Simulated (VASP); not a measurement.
# BN: band-structure calculation

- system: BN (P6₃mc, 4 atoms in the cell)
- method: DFT, r2SCAN, plane waves, PAW (VASP 6.6.1)

The structure was built on a prototype by a generator. The geometry comes from this level: r2SCAN (a point of a series of strains).

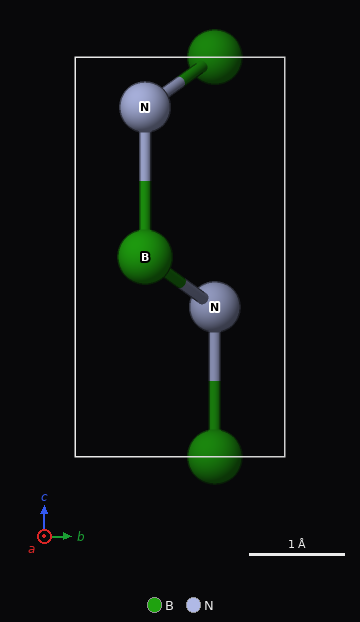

Fig. 1: The input geometry (ball-and-stick view of the cell of the calculation, along the a axis). Near neighbours in the crystal (not all of them lie inside the picture): B has 4 N at 1.56 to 1.58 Å; N has 4 B at 1.56 to 1.58 Å.

Summary

| quantity | value |
| --- | --- |
| outcome | converged |
| space group (tolerance 0.01 Å) | P6₃mc (186) |
| electrons treated | 16 |
| free energy | −38.2662 eV |
| Fermi energy | 7.485 eV |
| band gap | 5.72 eV |
| pressure | 1.12 GPa |
| largest force (length of the vector) | 0.003 eV/Å |
| hardware | 1 CPU thread, shared host |
| wall time | 69 s |
| peak memory | 0.16 GiB |

INCAR
```
ENCUT = 520.000000
SIGMA = 0.010000
EDIFF = 1.00e-07
ALGO = Normal
METAGGA = R2SCAN
PREC = Accurate
IBRION = -1
ISIF = 2
ISMEAR = 0
NBANDS = 16
NELM = 120
NSW = 0
LASPH = .TRUE.
LCHARG = .FALSE.
LWAVE = .FALSE.
LREAL = .FALSE.
```

KPOINTS
```
KPOINTS created by Atomic Simulation Environment
0
Gamma
12 12 6
0 0 0
```

KPOINTS_OPT
```
special points
7
Reciprocal
0.0000000000 0.0000000000 0.0000000000 1
0.5000000000 0.0000000000 0.0000000000 1
0.3333333333 0.3333333333 0.0000000000 1
0.0000000000 0.0000000000 0.5000000000 1
0.5000000000 0.0000000000 0.5000000000 1
0.3333333333 0.3333333333 0.5000000000 1
0.1000000000 0.0000000000 0.0000000000 1
```

POSCAR
```
B  N
 1.0000000000000000
     2.5439500026454032    0.0000000000287491    0.0000000000000000
    -1.2719750013475990    2.2031253282340346    0.0000000000000000
     0.0000000000000000    0.0000000000000000    4.2078153384603629
 B   N
   2   2
Cartesian
 -0.0000000000165984  1.4687502188322730  0.0008561420751621
  1.2719750013144020  0.7343751094305109  2.1047638113053435
 -0.0000000000165984  1.4687502188322730  1.5770746098474739
  1.2719750013144020  0.7343751094305109  3.6809822790776554
```

Launched with:
```bash
mpirun -np 1 vasp_std
```

OSZICAR
```
N       E                     dE             d eps       ncg     rms          rms(c)
DAV:   1     0.328984918526E+02    0.32898E+02   -0.86221E+03  2440   0.101E+03
DAV:   2    -0.423934748082E+02   -0.75292E+02   -0.70614E+02  3552   0.239E+02
DAV:   3    -0.447701988933E+02   -0.23767E+01   -0.23707E+01  2744   0.383E+01
DAV:   4    -0.447760355205E+02   -0.58366E-02   -0.58361E-02  3024   0.218E+00
DAV:   5    -0.447760525423E+02   -0.17022E-04   -0.17022E-04  2712   0.107E-01    0.938E+00
DAV:   6    -0.382728670694E+02    0.65032E+01   -0.16801E+00  2984   0.110E+01    0.502E+00
DAV:   7    -0.382685095369E+02    0.43575E-02   -0.54004E-01  3176   0.578E+00    0.262E+00
DAV:   8    -0.382688899070E+02   -0.38037E-03   -0.33993E-02  3000   0.186E+00    0.329E-01
DAV:   9    -0.382660302285E+02    0.28597E-02   -0.44161E-03  3072   0.861E-01    0.971E-02
DAV:  10    -0.382662183063E+02   -0.18808E-03   -0.82071E-04  2592   0.233E-01    0.826E-02
DAV:  11    -0.382661813013E+02    0.37005E-04   -0.68325E-05  2544   0.899E-02    0.167E-02
DAV:  12    -0.382661835294E+02   -0.22282E-05   -0.14187E-05  3104   0.347E-02    0.424E-03
DAV:  13    -0.382661844451E+02   -0.91565E-06   -0.33448E-07  2744   0.530E-03    0.268E-03
DAV:  14    -0.382661844694E+02   -0.24354E-07   -0.29012E-08  1224   0.213E-03
   1 F= -.38266184E+02 E0= -.38266184E+02  d E =-.215080E-19
       N       E                     dE             ncg
DAV:   1     0.117220625667E+04   -0.34565E+04      224
DAV:   2     0.696615511725E+03   -0.47559E+03      344
DAV:   3     0.683417552507E+03   -0.13198E+02      264
DAV:   4     0.683390147696E+03   -0.27405E-01      272
DAV:   5     0.683390077659E+03   -0.70037E-04      256
DAV:   6     0.683390077350E+03   -0.30958E-06      272
DAV:   7     0.683390077349E+03   -0.90972E-09      200
```

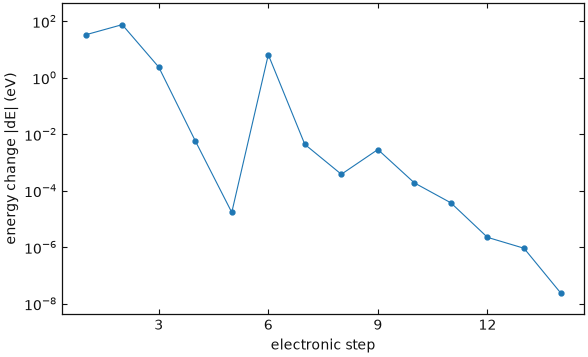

Fig. 2: Convergence of the self-consistent field: energy change |dE| against the electronic step. It takes 14 electronic steps. The density is held fixed in the first few steps, and dE rises again when its update begins.

Parts of OUTCAR
```
k-points           NKPTS =     76   k-points in BZ     NKDIM =     76   number of bands    NBANDS=     16

   NELECT =      16.0000    total number of electrons

   dimension x,y,z NGX =    20 NGY =   20 NGZ =   32
   dimension x,y,z NGXF=    40 NGYF=   40 NGZF=   64

  energy-cutoff  :      520.00
  volume of cell :       23.58
      direct lattice vectors                 reciprocal lattice vectors
     2.543950003  0.000000000  0.000000000     0.393089486  0.226950321  0.000000000
    -1.271975001  2.203125328  0.000000000    -0.000000000  0.453900642  0.000000000
     0.000000000  0.000000000  4.207815338     0.000000000  0.000000000  0.237653015

 k-points in reciprocal lattice and weights: KPOINTS created by Atomic Simulation Env
   0.00000000  0.00000000  0.00000000       0.001
   0.08333333  0.00000000  0.00000000       0.007
   0.16666667  0.00000000  0.00000000       0.007
   0.25000000  0.00000000  0.00000000       0.007
   0.33333333 -0.00000000  0.00000000       0.007
   0.41666667  0.00000000  0.00000000       0.007
   0.50000000  0.00000000  0.00000000       0.003
   0.08333333  0.08333333  0.00000000       0.007
   0.16666667  0.08333333  0.00000000       0.014
   0.25000000  0.08333333  0.00000000       0.014
   0.33333333  0.08333333  0.00000000       0.014
   0.41666667  0.08333333  0.00000000       0.014
   0.16666667  0.16666667  0.00000000       0.007
   0.25000000  0.16666667  0.00000000       0.014
   0.33333333  0.16666667  0.00000000       0.014
   0.41666667  0.16666667  0.00000000       0.007
   0.25000000  0.25000000  0.00000000       0.007
   0.33333333  0.25000000  0.00000000       0.014
   0.33333333  0.33333333  0.00000000       0.002
   0.00000000  0.00000000  0.16666667       0.002
   0.08333333  0.00000000  0.16666667       0.014
   0.16666667  0.00000000  0.16666667       0.014
   0.25000000  0.00000000  0.16666667       0.014
   0.33333333 -0.00000000  0.16666667       0.014
   0.41666667  0.00000000  0.16666667       0.014
   0.50000000  0.00000000  0.16666667       0.007
   0.08333333  0.08333333  0.16666667       0.014
   0.16666667  0.08333333  0.16666667       0.028
   0.25000000  0.08333333  0.16666667       0.028
   0.33333333  0.08333333  0.16666667       0.028
   0.41666667  0.08333333  0.16666667       0.028
   0.16666667  0.16666667  0.16666667       0.014
   0.25000000  0.16666667  0.16666667       0.028
   0.33333333  0.16666667  0.16666667       0.028
   0.41666667  0.16666667  0.16666667       0.014
   0.25000000  0.25000000  0.16666667       0.014
   0.33333333  0.25000000  0.16666667       0.028
   0.33333333  0.33333333  0.16666667       0.005
   0.00000000  0.00000000  0.33333333       0.002
   0.08333333  0.00000000  0.33333333       0.014
   0.16666667  0.00000000  0.33333333       0.014
   0.25000000  0.00000000  0.33333333       0.014
   0.33333333 -0.00000000  0.33333333       0.014
   0.41666667  0.00000000  0.33333333       0.014
   0.50000000  0.00000000  0.33333333       0.007
   0.08333333  0.08333333  0.33333333       0.014
   0.16666667  0.08333333  0.33333333       0.028
   0.25000000  0.08333333  0.33333333       0.028
   0.33333333  0.08333333  0.33333333       0.028
   0.41666667  0.08333333  0.33333333       0.028
   0.16666667  0.16666667  0.33333333       0.014
   0.25000000  0.16666667  0.33333333       0.028
   0.33333333  0.16666667  0.33333333       0.028
   0.41666667  0.16666667  0.33333333       0.014
   0.25000000  0.25000000  0.33333333       0.014
   0.33333333  0.25000000  0.33333333       0.028
   0.33333333  0.33333333  0.33333333       0.005
   0.00000000  0.00000000  0.50000000       0.001
   0.08333333  0.00000000  0.50000000       0.007
   0.16666667  0.00000000  0.50000000       0.007
   0.25000000  0.00000000  0.50000000       0.007
   0.33333333 -0.00000000  0.50000000       0.007
   0.41666667  0.00000000  0.50000000       0.007
   0.50000000  0.00000000  0.50000000       0.003
   0.08333333  0.08333333  0.50000000       0.007
   0.16666667  0.08333333  0.50000000       0.014
   0.25000000  0.08333333  0.50000000       0.014
   0.33333333  0.08333333  0.50000000       0.014
   0.41666667  0.08333333  0.50000000       0.014
   0.16666667  0.16666667  0.50000000       0.007
   0.25000000  0.16666667  0.50000000       0.014
   0.33333333  0.16666667  0.50000000       0.014
   0.41666667  0.16666667  0.50000000       0.007
   0.25000000  0.25000000  0.50000000       0.007
   0.33333333  0.25000000  0.50000000       0.014
   0.33333333  0.33333333  0.50000000       0.002

 E-fermi :   7.4851

 k-point     1 :       0.0000    0.0000    0.0000
  band No.  band energies     occupation
      1     -14.0658      2.00000
      2      -9.8252      2.00000
      3      -3.9046      2.00000
      4       5.2169      2.00000
      5       5.2169      2.00000
      6       7.1561      2.00000
      7       7.4267      2.00000
      8       7.4267      2.00000
      9      16.5025      0.00000
     10      16.5025      0.00000
     11      16.7384      0.00000
     12      17.6445      0.00000
     13      18.9791      0.00000
     14      20.1946      0.00000
     15      20.1946      0.00000
     16      24.8745      0.00000

 k-point     2 :       0.0833    0.0000    0.0000
  band No.  band energies     occupation
      1     -13.9091      2.00000
      2      -9.7056      2.00000
      3      -3.7490      2.00000
      4       4.4917      2.00000
      5       4.9225      2.00000
      6       6.8215      2.00000
      7       7.0038      2.00000
      8       7.2636      2.00000
      9      16.2471      0.00000
     10      16.8205      0.00000
     11      17.0008      0.00000
     12      18.1710      0.00000
     13      19.4932      0.00000
     14      20.2872      0.00000
     15      20.6675      0.00000
     16      24.5988      0.00000

 k-point     3 :       0.1667    0.0000    0.0000
  band No.  band energies     occupation
      1     -13.4442      2.00000
      2      -9.3636      2.00000
      3      -3.2882      2.00000
      4       2.7515      2.00000
      5       4.2312      2.00000
      6       5.3326      2.00000
      7       6.5377      2.00000
      8       6.8158      2.00000
      9      15.8106      0.00000
     10      17.3944      0.00000
     11      17.5750      0.00000
     12      19.1182      0.00000
     13      20.0520      0.00000
     14      21.3329      0.00000
     15      21.9021      0.00000
     16      23.7969      0.00000

 k-point     4 :       0.2500    0.0000    0.0000
  band No.  band energies     occupation
      1     -12.6904      2.00000
      2      -8.8658      2.00000
      3      -2.5446      2.00000
      4       0.6971      2.00000
      5       3.4563      2.00000
      6       3.4734      2.00000
      7       5.7619      2.00000
      8       6.2382      2.00000
      9      15.3610      0.00000
     10      17.5545      0.00000
     11      18.3032      0.00000
     12      19.2059      0.00000
     13      20.5975      0.00000
     14      22.5679      0.00000
     15      23.5075      0.00000
     16      23.9427      0.00000

 k-point     5 :       0.3333   -0.0000    0.0000
  band No.  band energies     occupation
      1     -11.6943      2.00000
      2      -8.3850      2.00000
      3      -1.5760      2.00000
      4      -1.1332      2.00000
      5       1.6210      2.00000
      6       2.8035      2.00000
      7       4.7092      2.00000
      8       5.7104      2.00000
      9      15.0028      0.00000
     10      16.9784      0.00000
     11      18.6889      0.00000
     12      19.7222      0.00000
     13      20.1629      0.00000
     14      23.8468      0.00000
     15      24.3730      0.00000
     16      25.0705      0.00000

 [... the levels of 70 k-points are left out ...]

 k-point    76 :       0.3333    0.3333    0.5000
  band No.  band energies     occupation
      1      -8.4935      2.00000
      2      -8.4935      2.00000
      3      -1.8052      2.00000
      4      -1.8052      2.00000
      5      -0.5669      2.00000
      6      -0.5669      2.00000
      7       4.2717      2.00000
      8       4.2717      2.00000
      9      17.4594      0.00000
     10      17.4594      0.00000
     11      18.3758      0.00000
     12      18.3758      0.00000
     13      22.9126      0.00000
     14      22.9126      0.00000
     15      25.2948      0.00000
     16      25.2948      0.00000

  Total        0.1664093      0.1664093      0.1622598     -0.0000000     -0.0000000     -0.0000000
  in kB       11.3053418     11.3053418     11.0234360     -0.0000000     -0.0000000     -0.0000000
  external PRESSURE =      11.2113732 kB  Pullay stress =       0.0000000 kB

 POSITION                                       TOTAL-FORCE (eV/Angst)
 -----------------------------------------------------------------------------------
     -0.00000      1.46875      0.00086         0.000000      0.000000      0.002510
      1.27198      0.73438      2.10476         0.000000     -0.000000      0.002510
     -0.00000      1.46875      1.57707        -0.000000      0.000000     -0.002510
      1.27198      0.73438      3.68098         0.000000      0.000000     -0.002510
 -----------------------------------------------------------------------------------
    total drift:                               -0.000000     -0.000000     -0.002328

  FREE ENERGIE OF THE ION-ELECTRON SYSTEM (eV)
  ---------------------------------------------------
  free  energy   TOTEN  =       -38.2661844694 eV

  energy  without entropy=      -38.2661844694  energy(sigma->0) =      -38.26618447
```

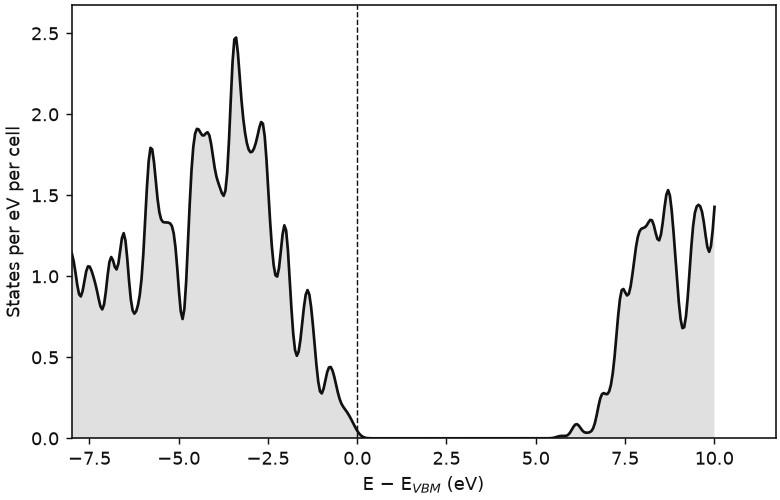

Fig. 3: Density of states (the curve is built from the levels of the k mesh with Gaussians 0.3 eV wide, which also blur the band edges), with energies from the valence-band top. There is a gap of 5.72 eV on the k-point mesh. Small ripples come from the finite k-point mesh.

Hardware used: one MPI rank of Intel Xeon Platinum 8488C. The machine was shared with other jobs.
